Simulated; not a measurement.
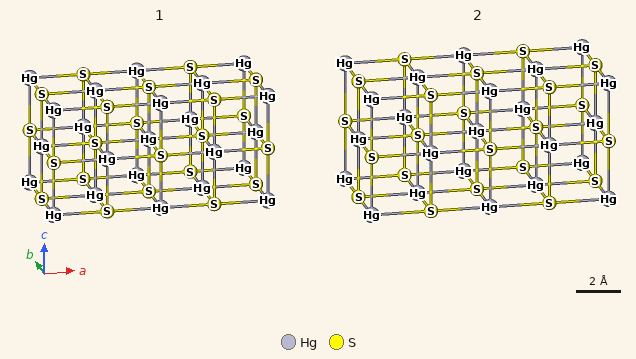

Two geometries of crystalline HgS (a generated structure, set up in Fm-3m), drawn at one scale. One is the start of a relaxation, the other its converged end. Style: ball-and-stick. Shown: the conventional cell (4 times the calculation's cell), repeated 2 × 1 × 1 with one cell outlined, from a free direction. Lengths and directions refer to the drawn axes.

Level of theory: DFT, PBE, PAW with the program's default frozen-core files, scalar-relativistic. (plane-wave cutoff 420 eV; k-point mesh 14 × 14 × 14; occupations fermi dirac; smearing width 0.05 eV; no spin polarisation; cell and atoms relaxed; force threshold 0.005 eV/Å; at most 80 steps)

**Which geometry has the lower energy?**

Structure 2 is the relaxed one. Case: cell and atoms relaxed from a first guess. The atoms keep their places relative to the cell (all moves are under 0.005 Å). The volume changes by +35.4 %, with a = b = c 5.031 → 5.566 Å (+10.6 %). Near-neighbour distances that change, for instance: Hg–S 2.515 → 2.783 Å. The space group stays Fm-3m (No. 225). Over 5 accepted moves (7 points after the start) the energy falls by 565 meV per atom. All forces vanish by symmetry, so only the cell relaxes. The pressure goes from 43.28 to 0.04 GPa. At 2 points the geometry stayed and the basis and grid were re-selected for the new cell (energy shift of 4.3 meV per atom at most each time). The run took about 21 core-seconds on a shared host.
